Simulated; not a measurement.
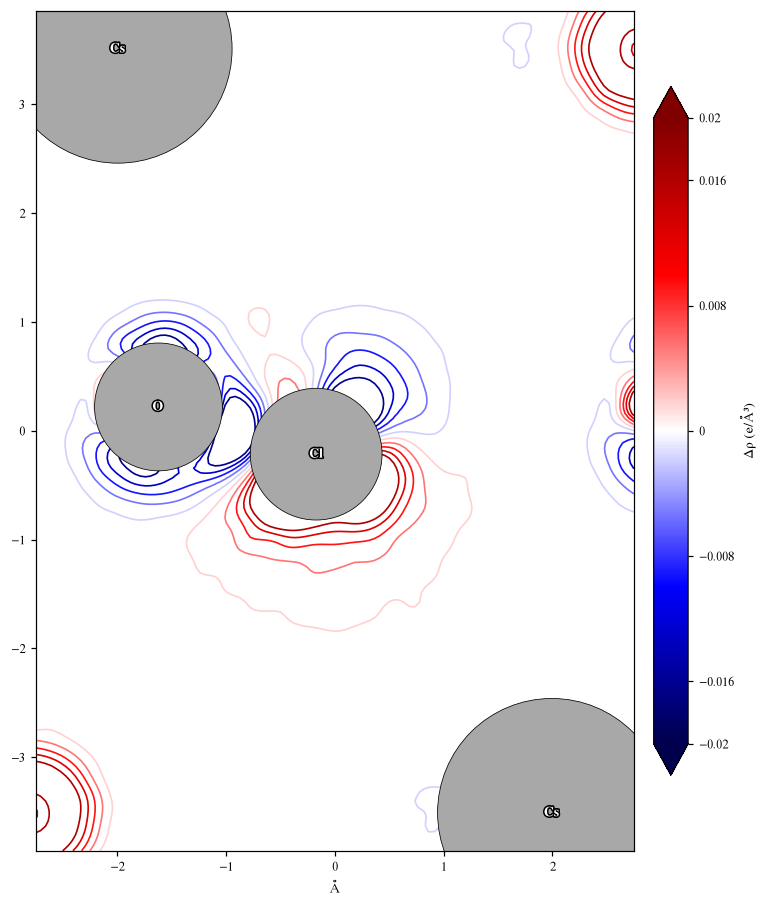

CsClO3. Difference of the valence pseudo-densities of two functionals at the same geometry, on the (011̄) plane of the calculation cell: one of PBE and r2SCAN less the other.

Both computed with an electronic-structure code (plane waves, PAW), on the same k-point mesh. Grey discs cover the atomic cores.

```cif
data_structure
_symmetry_space_group_name_H-M 'P 1'
_symmetry_Int_Tables_number 1
_cell_length_a 4.7978
_cell_length_b 4.7978
_cell_length_c 4.7978
_cell_angle_alpha 85.161
_cell_angle_beta 85.161
_cell_angle_gamma 85.161
_cell_volume 109.32
loop_
_atom_site_label
_atom_site_type_symbol
_atom_site_fract_x
_atom_site_fract_y
_atom_site_fract_z
_atom_site_occupancy
Cs1 Cs 0.43444 0.43444 0.43444 1
Cl1 Cl 0.90386 0.90386 0.90386 1
O1 O 0.59135 0.96571 0.96571 1
O2 O 0.96571 0.96571 0.59135 1
O3 O 0.96571 0.59135 0.96571 1
```

**Which was subtracted from which, and what does the map show?**

It is PBE less r2SCAN. Against r2SCAN, PBE gives less density around O (−0.010 e/Å³ on average at 0.7 Å from the nucleus) and a change of −0.030 e/Å³ at the midpoint of Cl–O.

Wall time of the runs with 5 atoms in the input: PBE single point, 85 s; r2SCAN single point, 2.2 min. They ran on one thread of Arm Neoverse V1. The times give a sense of scale, and aren't a controlled comparison. The hosts were shared with other jobs. The program was a development build.
